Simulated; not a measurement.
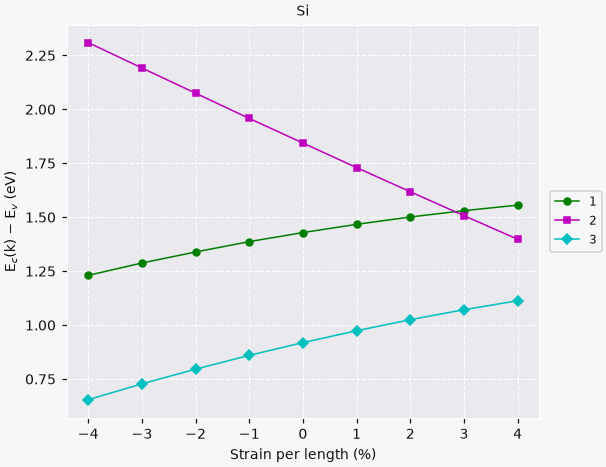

Lowest conduction level at each named k point, counted from the valence-band top at Γ. The names follow the standardised cell of this lattice; in reduced coordinates of the cell that was run, X is (0.5, 0, 0.5), U is (0.625, 0.25, 0.625) and L is (0.5, 0.5, 0.5). The curves are numbered.

System: diamond-type Si, space group Fd-3m, 2 atoms in the primitive cell, relaxed with r2SCAN; unstrained, cubic a = 5.444 Å. All lengths are scaled by the strain listed; symmetry fixes the atoms. Points keep the names and reduced coordinates of the unstrained primitive cell. r2SCAN, built-in PAW set, no spin polarisation, no spin-orbit coupling, 8×8×8 k mesh, 500 eV cutoff, fixed occupations.

### Which curve belongs to which k point: L, U and X?

1 is U; 2 is L; 3 is X. X rises by 0.46 eV, U rises by 0.33 eV and L falls by 0.91 eV.

### Which of these conduction levels is lowest, and does that change?

The lowest is the one at X, over the whole range.

The smallest gap over all k points computed is 0.53, 0.60, 0.66, 0.72, 0.77, 0.82, 0.87, 0.91 and 0.95 eV in turn; it lies up to 0.16 eV under the lowest value plotted. The PAW data sets were made with another functional. LDA, GGA and most meta-GGA functionals understate gaps. Γ is left out: the lowest level there has a kink along the series, as when two levels cross.

Cost: 9 timed runs behind this (r2SCAN single point; inputs of 2 atoms) needed 0.93 to 1.3 s of wall time each (median 1.2 s), on 2 threads of AMD EPYC 7R13 (Zen 3). Launch command: `dft run input.yaml --threads 2 --pin off --max-ram 29491MiB --backend cpu --events-out ev --progress --plain --runs-dir out`. The hosts were shared, and the program was a development build.
